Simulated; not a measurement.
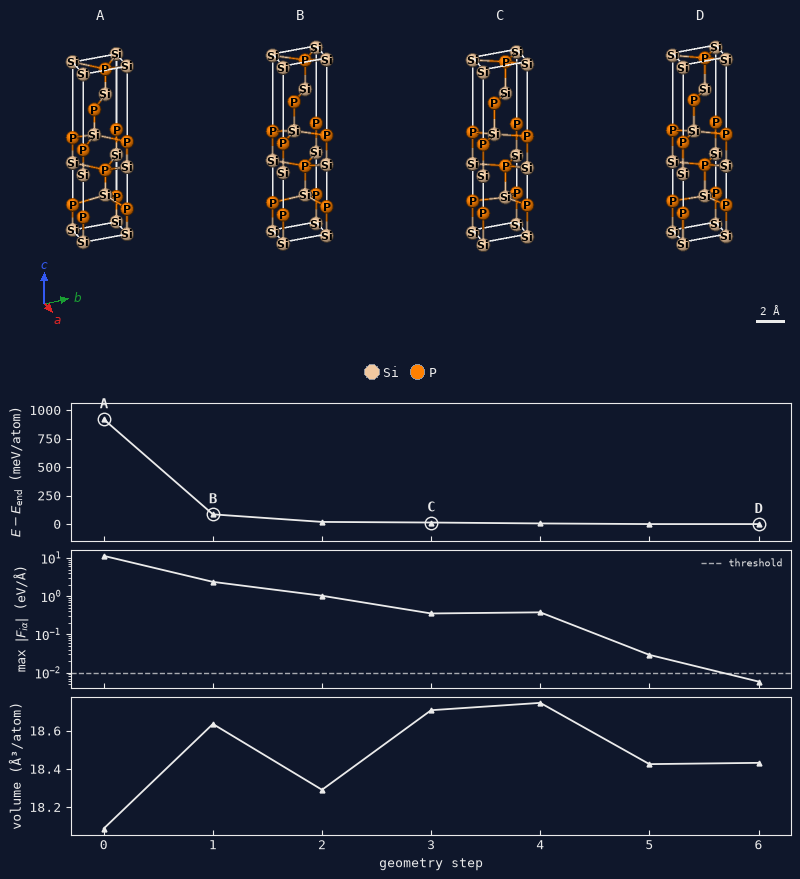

Frames of a relaxation of a crystal of SiP (a generated structure, set up in P3m1), marked on the history of the run. The picture is a ball-and-stick view of the cell of the calculation, seen slightly off an axis.

Case: stacking ABACB.

All numbers below come from an electronic-structure code, DFT PBE, scalar-relativistic, plane waves, PAW.

The input:
```yaml
crystal:
  lattice:
    - [4.1230031614, 0.0, 0.0]
    - [-2.0615015807, 3.5706254776, 0.0]
    - [0.0, 0.0, 12.2864827981]
  atoms:
    - { symbol: Si, position: [0.0, 0.0, 0.0] }
    - { symbol: P, position: [0.0, 0.0, 0.15] }
    - { symbol: Si, position: [0.3333333333, 0.6666666667, 0.2] }
    - { symbol: P, position: [0.3333333333, 0.6666666667, 0.35] }
    - { symbol: Si, position: [0.0, 0.0, 0.4] }
    - { symbol: P, position: [0.0, 0.0, 0.55] }
    - { symbol: Si, position: [0.6666666667, 0.3333333333, 0.6] }
    - { symbol: P, position: [0.6666666667, 0.3333333333, 0.75] }
    - { symbol: Si, position: [0.3333333333, 0.6666666667, 0.8] }
    - { symbol: P, position: [0.3333333333, 0.6666666667, 0.95] }
basis:
  ecutwfc: 420
kpoints:
  mp_grid: { grid: [12, 12, 4] }
hamiltonian:
  xc: pbe
scf:
  occupations: { method: gaussian, width: 0.1 }
output:
  forces: true
  stress: true
  eigenvalues: true
  populations: true
  write_density: true
  write_potential: true
  elf: true
  volumetric_format: npy
relax:
  adjacent_minimum: "off"
  f_tol: 0.01
  max_steps: 45
  cell: { stress_tol: 0.05 }
```

Launched with:
```bash
dft run input.yaml --threads 1 --pin off --max-ram 2560MiB --backend cpu --events-out ev --progress --plain --runs-dir out
```

> What happens along the run?

The run was cut off at its time limit before it had confirmed the relaxation, so the last structure need not be the relaxed one. Over 6 geometry steps the energy falls by 919 meV per atom. The largest force component goes from 11 to 0.0059 eV/Å. The pressure goes from 23.95 to −0.01 GPa. The atom that moves furthest relative to the cell is Si3 (0.19 Å along −c). By element the largest moves are Si 0.19 Å, P 0.19 Å. Cell: a = b 4.123 → 4.054 Å (−1.7 %), c 12.286 → 12.947 Å (+5.4 %). Volume +1.9 %. Near-neighbour distances that change, for instance: Si5–P6 1.843 → 2.303 Å, Si1–P2 1.843 → 2.292 Å, Si3–P4 1.843 → 2.285 Å, Si7–P8 1.843 → 2.274 Å. Among the angles between lasting bonds that change: P2–Si3–P4 104.5° → 96.8°, Si1–P10–Si9 104.5° → 97.0°, P4–Si5–P6 104.5° → 97.6°. The space group stays P3m1 (No. 156). From step 0 to 1: P6 moves most (0.13 Å), volume +3.0 %, energy −834 meV per atom. From step 1 to 3: P2 moves most (0.15 Å), volume +0.4 %, energy −71.8 meV per atom. From step 3 to 6: P2 moves most (0.05 Å), volume −1.5 %, energy −13.6 meV per atom.

```csv
step,"E − E(0), meV/atom","largest force component, eV/Å","pressure, GPa","volume, Å³/atom"
0,0.00,11.3714,23.95,18.088
1,-833.96,2.3775,2.95,18.635
2,-900.44,1.0296,1.97,18.291
3,-905.81,0.3544,-2.02,18.707
4,-913.80,0.3794,-0.58,18.746
5,-919.41,0.0293,-0.01,18.425
6,-919.43,0.0059,-0.01,18.432
```

Cost: the PBE cell relaxation behind this (10 atoms in its input) was stopped at its time limit after 4 min of wall time on one thread of Intel Xeon Platinum 8488C (Sapphire Rapids), with a peak memory of 0.67 GiB. The host was shared with other jobs. The program was a development build.
